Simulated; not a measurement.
# B$_{48}$N$_{48}$: single-point calculation (part 2 of 2)

The same run, continued: B$_{48}$N$_{48}$ (P6₃mc, 96 atoms in the cell); DFT, HSE06, PAW, plane waves; cutoff 420 eV, 1×1×1 k-mesh, Fermi–Dirac smearing of 0.01 eV. The structure was built on a prototype by a generator.

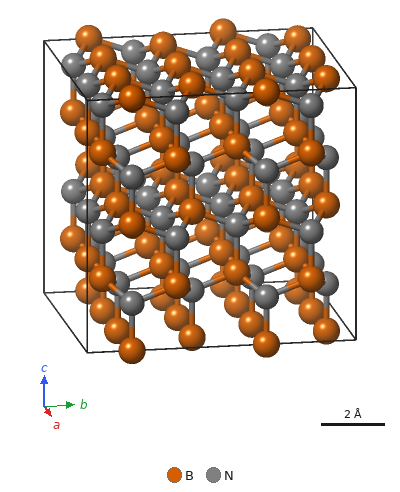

The input geometry (ball-and-stick view of the cell of the calculation, seen slightly off an axis).

### Output, continued
```
  atom  92  N     -0.01032475    -0.00350005     0.01898799
  atom  93  N     -0.01030411    -0.00355258     0.01898640
  atom  94  N     -0.01030785    -0.00355810     0.01898866
  atom  95  N     -0.01048397    -0.00350948     0.01897346
  atom  96  N     -0.01049874    -0.00350140     0.01898479
  max |Σ_I F_I| component: 3.20e-4 eV/Å
--- Band table (eV) ---
  k-point 0: bands = ["-11.4654", "-10.7432", "-10.6716", "-10.5132", "-9.9694", "-9.8223", "-9.7473", "-9.3730", "-9.1847", "-9.0848", ... 78 levels left out ..., "2.7796", "2.7823", "2.9912", "3.0213", "3.0427", "3.0723", "3.0997", "3.2635", "3.4181", "3.4814", "3.8005", "3.8597", "3.9936", "4.0821", "4.3120", "4.3604", "4.4286", "4.4634", "4.5595", "4.7028", "4.7665", "4.7921", "4.8033", "4.8361", "4.8469", "4.9366", "5.0708", "5.0803", "5.1194",
      "5.1515", "5.1952", "5.2923", "5.3100", "5.3469", "5.3548", "5.3835", "5.5442", "5.6231", "5.6658", "5.9242", "5.9891", "5.9904", "5.9930", "6.0779", "6.0875", "6.1045", "6.1530", "6.1943", "6.2032", "6.2116", "6.2618", "6.2696", "6.3564", "6.4150", "6.4197", "6.4585", "6.4915", "6.5166", "6.5696", "6.7765", "6.9158", "7.0731", "7.1055", "7.1278", "7.1531", "7.1642", "7.2522", "7.2675", "7.3042",
      "7.3052", "7.3251", "7.3432", "7.3639", "7.3687", "7.4062", "7.4916", "7.5634", "7.5699", "7.5963", "7.6086", "7.6551", "7.6827", "7.7215", "7.8006", "7.8351", "7.9168", "7.9620", "8.0225", "8.2304", "8.2790", "8.3093", "8.3886", "8.4085", "8.4900", "8.7179", "8.9539", "8.9884", "9.1963", "9.1989", "9.2977", "9.3667", "9.4276", "9.8519", "10.2036", "18.0535", "18.0557", "18.6207", "18.8826", "18.9545",
      "19.0698", "19.2796", "19.3187", "19.3720", "19.4839", "19.5276", "19.5365", "19.5575", "19.6291", "19.7211", "19.7338", "19.8375", "19.8853", "19.9246", "20.0234", "20.0347", "20.0495", "20.1017", "20.1537", "20.1873", "20.3738", "20.3883", "20.4632", "20.5533", "20.5735", "20.6621", "20.9542", "21.0590", "21.0852", "21.1461", "21.2148", "21.2914", "21.2985", "21.3445", "21.4795", "21.5309", "21.5407", "21.6925", "21.6969", "21.7605",
      "21.9235", "22.0147", "22.1019", "22.1413", "22.2796", "22.5090", "22.5569", "22.5615", "22.5797", "22.6077", "22.6428", "22.6607", "22.7316", "22.8240", "22.8633", "22.9040", "22.9502", "22.9753", "23.0024", "23.0130", "23.0149", "23.0181", "23.0286", "23.0880", "23.2560", "23.2598", "23.2721", "23.3362", "23.4165", "23.4480", "23.4585", "23.5157", "23.5485", "23.6219", "23.6923", "23.6944", "23.6955", "23.8913", "23.9618", "23.9776",
      "24.0467", "24.0643", "24.1040", "24.1079", "24.1903", "24.2519", "24.3212", "24.3999", "24.4062", "24.5350", "24.6120"]
--- Löwdin populations: 96 sites ---
  site symbol       q [e]
     0      B      2.6538
     1      B      2.6538
     2      B      2.6538
     3      B      2.6538
     4      B      2.6538
     5      B      2.6538
     6      B      2.6538
     7      B      2.6538
     8      B      2.6538
     9      B      2.6538
    10      B      2.6538
    11      B      2.6538
    12      B      2.6538
    13      B      2.6538
    14      B      2.6538
    15      B      2.6538
    16      B      2.6538
    17      B      2.6538
    18      B      2.6538
    19      B      2.6538
    20      B      2.6538
    21      B      2.6538
    22      B      2.6538
    23      B      2.6538
    24      B      2.6538
    25      B      2.6538
    26      B      2.6538
    27      B      2.6538
    28      B      2.6538
    29      B      2.6538
    30      B      2.6538
    31      B      2.6538
    32      B      2.6538
    33      B      2.6538
    34      B      2.6538
    35      B      2.6538
    36      B      2.6538
    37      B      2.6538
    38      B      2.6538
    39      B      2.6538
    40      B      2.6538
    41      B      2.6538
    42      B      2.6538
    43      B      2.6538
    44      B      2.6538
    45      B      2.6538
    46      B      2.6538
    47      B      2.6538
    48      N      5.3154
    49      N      5.3154
    50      N      5.3154
    51      N      5.3154
    52      N      5.3154
    53      N      5.3154
    54      N      5.3154
    55      N      5.3154
    56      N      5.3154
    57      N      5.3154
    58      N      5.3154
    59      N      5.3154
    60      N      5.3154
    61      N      5.3154
    62      N      5.3154
    63      N      5.3154
    64      N      5.3154
    65      N      5.3154
    66      N      5.3154
    67      N      5.3154
    68      N      5.3154
    69      N      5.3154
    70      N      5.3154
    71      N      5.3154
    72      N      5.3154
    73      N      5.3154
    74      N      5.3154
    75      N      5.3154
    76      N      5.3154
    77      N      5.3154
    78      N      5.3154
    79      N      5.3154
    80      N      5.3154
    81      N      5.3154
    82      N      5.3154
    83      N      5.3154
    84      N      5.3154
    85      N      5.3154
    86      N      5.3154
    87      N      5.3154
    88      N      5.3154
    89      N      5.3154
    90      N      5.3154
    91      N      5.3154
    92      N      5.3154
    93      N      5.3154
    94      N      5.3154
    95      N      5.3154
  spilling = 0.003849 (of n_electrons = 384.000000)
```

This output came from the following input.

### The input
```yaml
crystal:
  lattice:
    - [7.622990, 0.000000, 0.000000]
    - [0.000000, 8.802271, 0.000000]
    - [0.000000, 0.000000, 8.406582]
  atoms:
    - { symbol: B, position: [0.000000, 0.166667, 0.000384] }
    - { symbol: B, position: [0.000000, 0.166667, 0.500384] }
    - { symbol: B, position: [0.333333, 0.166667, 0.000384] }
    - { symbol: B, position: [0.333333, 0.166667, 0.500384] }
    - { symbol: B, position: [0.166667, 0.416667, 0.000384] }
    - { symbol: B, position: [0.166667, 0.416667, 0.500384] }
    - { symbol: B, position: [0.000000, 0.666667, 0.000384] }
    - { symbol: B, position: [0.000000, 0.666667, 0.500384] }
    - { symbol: B, position: [0.666667, 0.166667, 0.000384] }
    - { symbol: B, position: [0.666667, 0.166667, 0.500384] }
    - { symbol: B, position: [0.500000, 0.416667, 0.000384] }
    - { symbol: B, position: [0.500000, 0.416667, 0.500384] }
    - { symbol: B, position: [0.333333, 0.666667, 0.000384] }
    - { symbol: B, position: [0.333333, 0.666667, 0.500384] }
    - { symbol: B, position: [0.166667, 0.916667, 0.000384] }
    - { symbol: B, position: [0.166667, 0.916667, 0.500384] }
    - { symbol: B, position: [0.833333, 0.416667, 0.000384] }
    - { symbol: B, position: [0.833333, 0.416667, 0.500384] }
    - { symbol: B, position: [0.666667, 0.666667, 0.000384] }
    - { symbol: B, position: [0.666667, 0.666667, 0.500384] }
    - { symbol: B, position: [0.500000, 0.916667, 0.000384] }
    - { symbol: B, position: [0.500000, 0.916667, 0.500384] }
    - { symbol: B, position: [0.833333, 0.916667, 0.000384] }
    - { symbol: B, position: [0.833333, 0.916667, 0.500384] }
    - { symbol: B, position: [0.166667, 0.083333, 0.250384] }
    - { symbol: B, position: [0.166667, 0.083333, 0.750384] }
    - { symbol: B, position: [0.000000, 0.333333, 0.250384] }
    - { symbol: B, position: [0.000000, 0.333333, 0.750384] }
    - { symbol: B, position: [0.500000, 0.083333, 0.250384] }
    - { symbol: B, position: [0.500000, 0.083333, 0.750384] }
    - { symbol: B, position: [0.333333, 0.333333, 0.250384] }
    - { symbol: B, position: [0.333333, 0.333333, 0.750384] }
    - { symbol: B, position: [0.166667, 0.583333, 0.250384] }
    - { symbol: B, position: [0.166667, 0.583333, 0.750384] }
    - { symbol: B, position: [0.000000, 0.833333, 0.250384] }
    - { symbol: B, position: [0.000000, 0.833333, 0.750384] }
    - { symbol: B, position: [0.833333, 0.083333, 0.250384] }
    - { symbol: B, position: [0.833333, 0.083333, 0.750384] }
    - { symbol: B, position: [0.666667, 0.333333, 0.250384] }
    - { symbol: B, position: [0.666667, 0.333333, 0.750384] }
    - { symbol: B, position: [0.500000, 0.583333, 0.250384] }
    - { symbol: B, position: [0.500000, 0.583333, 0.750384] }
    - { symbol: B, position: [0.333333, 0.833333, 0.250384] }
    - { symbol: B, position: [0.333333, 0.833333, 0.750384] }
    - { symbol: B, position: [0.833333, 0.583333, 0.250384] }
    - { symbol: B, position: [0.833333, 0.583333, 0.750384] }
    - { symbol: B, position: [0.666667, 0.833333, 0.250384] }
    - { symbol: B, position: [0.666667, 0.833333, 0.750384] }
    - { symbol: N, position: [0.000000, 0.166667, 0.187616] }
    - { symbol: N, position: [0.000000, 0.166667, 0.687616] }
    - { symbol: N, position: [0.333333, 0.166667, 0.187616] }
    - { symbol: N, position: [0.333333, 0.166667, 0.687616] }
    - { symbol: N, position: [0.166667, 0.416667, 0.187616] }
    - { symbol: N, position: [0.166667, 0.416667, 0.687616] }
    - { symbol: N, position: [0.000000, 0.666667, 0.187616] }
    - { symbol: N, position: [0.000000, 0.666667, 0.687616] }
    - { symbol: N, position: [0.666667, 0.166667, 0.187616] }
    - { symbol: N, position: [0.666667, 0.166667, 0.687616] }
    - { symbol: N, position: [0.500000, 0.416667, 0.187616] }
    - { symbol: N, position: [0.500000, 0.416667, 0.687616] }
    - { symbol: N, position: [0.333333, 0.666667, 0.187616] }
    - { symbol: N, position: [0.333333, 0.666667, 0.687616] }
    - { symbol: N, position: [0.166667, 0.916667, 0.187616] }
    - { symbol: N, position: [0.166667, 0.916667, 0.687616] }
    - { symbol: N, position: [0.833333, 0.416667, 0.187616] }
    - { symbol: N, position: [0.833333, 0.416667, 0.687616] }
    - { symbol: N, position: [0.666667, 0.666667, 0.187616] }
    - { symbol: N, position: [0.666667, 0.666667, 0.687616] }
    - { symbol: N, position: [0.500000, 0.916667, 0.187616] }
    - { symbol: N, position: [0.500000, 0.916667, 0.687616] }
    - { symbol: N, position: [0.833333, 0.916667, 0.187616] }
    - { symbol: N, position: [0.833333, 0.916667, 0.687616] }
    - { symbol: N, position: [0.166667, 0.083333, 0.437616] }
    - { symbol: N, position: [0.166667, 0.083333, 0.937616] }
    - { symbol: N, position: [0.000000, 0.333333, 0.437616] }
    - { symbol: N, position: [0.000000, 0.333333, 0.937616] }
    - { symbol: N, position: [0.500000, 0.083333, 0.437616] }
    - { symbol: N, position: [0.500000, 0.083333, 0.937616] }
    - { symbol: N, position: [0.333333, 0.333333, 0.437616] }
    - { symbol: N, position: [0.333333, 0.333333, 0.937616] }
    - { symbol: N, position: [0.166667, 0.583333, 0.437616] }
    - { symbol: N, position: [0.166667, 0.583333, 0.937616] }
    - { symbol: N, position: [0.000000, 0.833333, 0.437616] }
    - { symbol: N, position: [0.000000, 0.833333, 0.937616] }
    - { symbol: N, position: [0.833333, 0.083333, 0.437616] }
    - { symbol: N, position: [0.833333, 0.083333, 0.937616] }
    - { symbol: N, position: [0.666667, 0.333333, 0.437616] }
    - { symbol: N, position: [0.666667, 0.333333, 0.937616] }
    - { symbol: N, position: [0.500000, 0.583333, 0.437616] }
    - { symbol: N, position: [0.500000, 0.583333, 0.937616] }
    - { symbol: N, position: [0.333333, 0.833333, 0.437616] }
    - { symbol: N, position: [0.333333, 0.833333, 0.937616] }
    - { symbol: N, position: [0.833333, 0.583333, 0.437616] }
    - { symbol: N, position: [0.833333, 0.583333, 0.937616] }
    - { symbol: N, position: [0.666667, 0.833333, 0.437616] }
    - { symbol: N, position: [0.666667, 0.833333, 0.937616] }
  symmetry: { detect: false }
kpoints:
  mp_grid: { grid: [1, 1, 1], shift: [0.25, 0.25, 0.25] }
hamiltonian:
  xc: hse06
scf:
  occupations: { method: fermi_dirac, width: 0.01 }
output:
  forces: true
  eigenvalues: true
  populations: true
  eigenstates: { kpoints: [[0.25, 0.25, 0.25]], e_range: [-6.0, 6.0], localisation: true }
```

Launched with:
```bash
dft run in.yaml --threads 8 --pin off --max-ram 17100MiB --runs-dir r --events-out ev --progress --plain
```

### Results in brief

- outcome: converged
- space group (tolerance 0.01 Å): P6₃mc (186)
- electrons treated: 384
- free energy: −26036.1670 eV
- Fermi energy: 14.126 eV
- largest force (length of the vector): 0.022 eV/Å
- hardware: 8 threads of Arm Neoverse-V1, 18 GiB of memory available, shared host
- wall time: 2.5 min (CPU time 19 min)
- peak memory: 3.2 GiB

The k-point mesh may be coarse for a cell of this size, so the results may not be converged.
